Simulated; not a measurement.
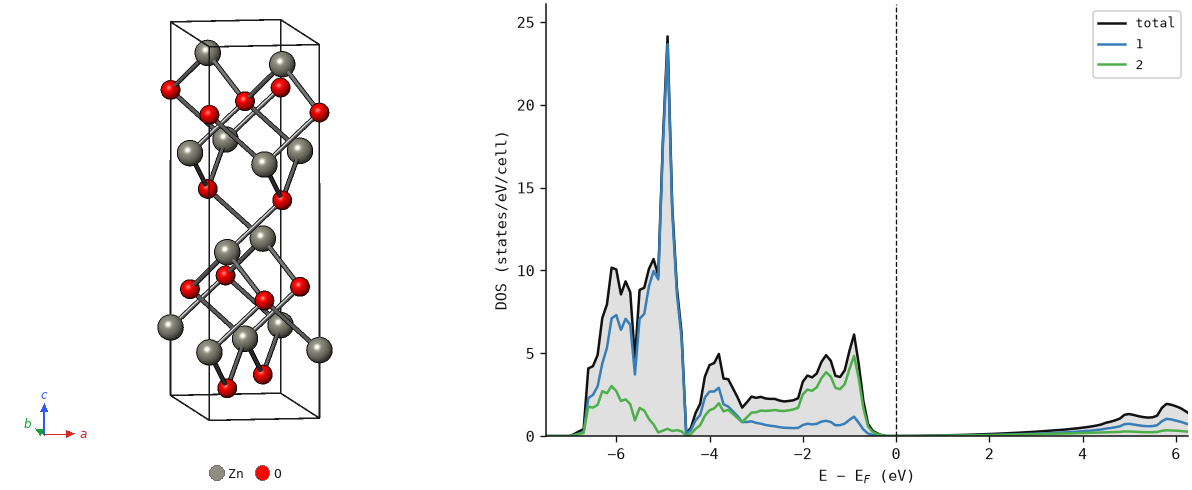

Density of states, beside the structure. Energies are counted from the Fermi level. The partial curves are projected on Löwdin-orthogonalised atomic shells.

The material is ZnO, space group Fdd2, 4 atoms in the cell.

Method: DFT PBE, scalar-relativistic, plane waves, PAW, no spin polarisation, 14×14×14 k mesh.

Assign each number in the legend. The candidates: O, Zn.

1 is Zn; 2 is O.

Metal or insulator, going by the density of states?

There is a gap; over the k points computed it is 0.50 eV.

The structure is an invented one, so it need not be a known or stable phase.

Cost: the PBE single point behind this (4 atoms in its input) took 4.2 min on one thread of Arm Neoverse V1, with a peak memory of 1.1 GiB. The host was shared, and the program was a development build.
